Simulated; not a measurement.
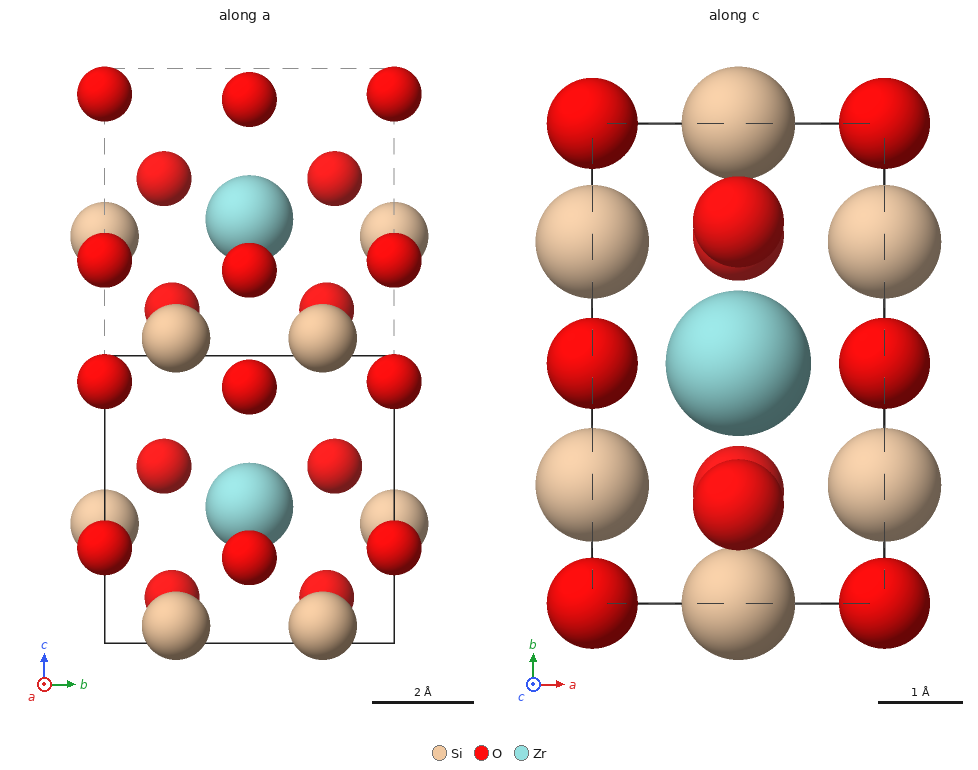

This spheres-only model is shown along the a axis and along the c axis. The conventional unit cell (solid box) is repeated to 1×1×2 cells.

ZrSi₃O₈, space group Pmm2 (No. 25), a = 3.52 Å, b = 5.78 Å, c = 5.74 Å, α = 90.00°, β = 90.00°, γ = 90.00°.

Method used: unnamed code, DFT, PBEsol, plane waves, PAW. It ran with a basis cut at 420 eV, k-point mesh 6×4×4, Fermi-Dirac smearing of 0.02 eV, no spin polarisation.

### Is the electronic structure metallic or gapped?

An insulator at this level, with a gap of 3.65 eV, indirect, though the smallest direct gap is only 2 meV larger.

The initial geometry was a structure type filled with these elements by a generator (whether the compound takes this form wasn't checked). It is drawn as it came out of a relaxation with the program, DFT, PBEsol, plane waves, PAW.

The PBEsol relaxation behind this (12 atoms in its input) took 2.1 min (wall time) on one NVIDIA H100 GPU, with 2 threads of AMD EPYC 7R13 (Zen 3). The host was shared, so the time is rough. The program was a development build.
